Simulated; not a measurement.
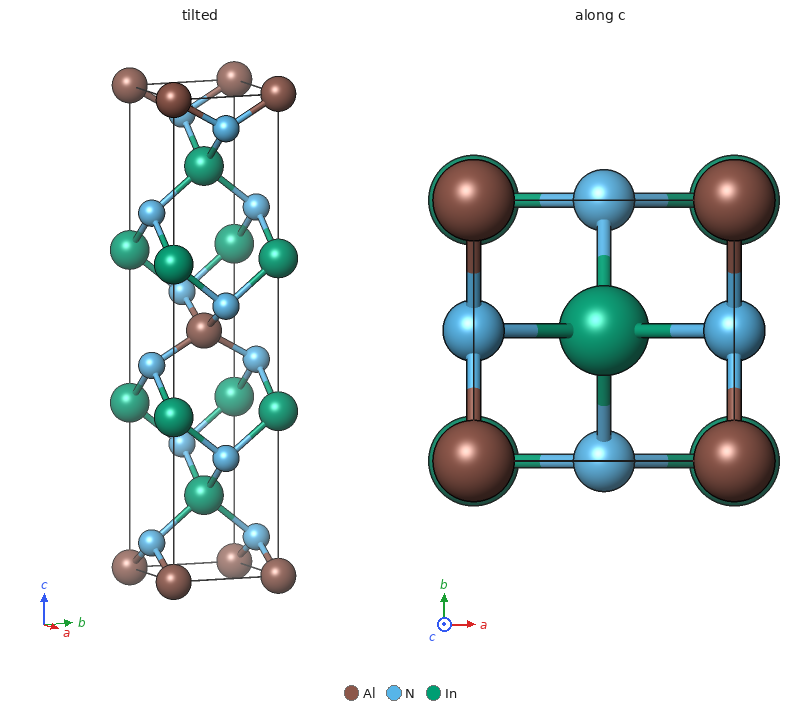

This ball-and-stick model is shown slightly off an axis and along the c axis. The conventional unit cell is outlined; an atom on or near a face, edge or corner is repeated at each equivalent position.

AlIn$_{2}$N$_{3}$, space group I-4m2 (No. 119), a = 3.369 Å, b = 3.369 Å, c = 14.455 Å, α = 90.00°, β = 90.00°, γ = 90.00°. The cell started as a structure type filled with these elements by a generator (whether the compound takes this form wasn't checked). Earlier steps of the study, as a rule a relaxation of our own, may have changed the cell and positions, so they can lie some per cent off the listed ones. An electronic-structure calculation with the program was run on it.

This one geometry was computed with an electronic-structure code (DFT, plane waves, PAW) at five levels of theory: PBE, HSE06, PBE with spin-orbit coupling, PBE0 and r2SCAN. It was relaxed beforehand with r2SCAN.

**Which level gives the highest pressure at this volume, and what does that say about its equilibrium volume?**

Highest: PBE (4.1 GPa) and PBE with spin-orbit coupling (4.0 GPa), which points to the largest equilibrium volume. Lowest, with the smallest volume: HSE06 (-1.2 GPa) and PBE0 (-1.3 GPa). Levels within 0.5 GPa of each other can't be told apart.

**How does the band gap change with the level of theory?**

PBE with spin-orbit coupling: a gap of 0.51 eV, direct; PBE: a gap of 0.51 eV, direct; r2SCAN: a gap of 0.85 eV, direct; HSE06: a gap of 1.52 eV, direct; PBE0: a gap of 2.17 eV, direct.

**Collect the results in a table.**

| level | cutoff (eV) | k-mesh of the run's cell | gap (eV) | pressure (GPa) |
| --- | --- | --- | --- | --- |
| PBE | 420 | 10×10×10 | 0.51 | 4.1 |
| HSE06 | 420 | 6×6×6 | 1.52 | -1.2 |
| PBE with spin-orbit coupling | 420 | 10×10×10 | 0.51 | 4.0 |
| PBE0 | 420 | 6×6×6 | 2.17 | -1.3 |
| r2SCAN | 500 | 10×10×10 | 0.85 | 0.0 |

Gaps are taken on the k-mesh, the band path or extra points of each run.

Run times: 5 timed runs behind this (inputs of 6 atoms) took 12 s to 4.1 min of wall time each (median 51 s), on 4 threads of Arm Neoverse V1. For example: PBE band structure, 12 s; r2SCAN single point, 24 s; HSE06 single point, 4.1 min; PBE0 single point, 4.1 min. Launch command: `dft run input.yaml --threads 4 --pin off --max-ram 6451MiB --backend cpu --events-out ev --progress --plain --runs-dir out`. The times give a sense of scale, and aren't a controlled comparison. The hosts were shared, and the program was a development build.
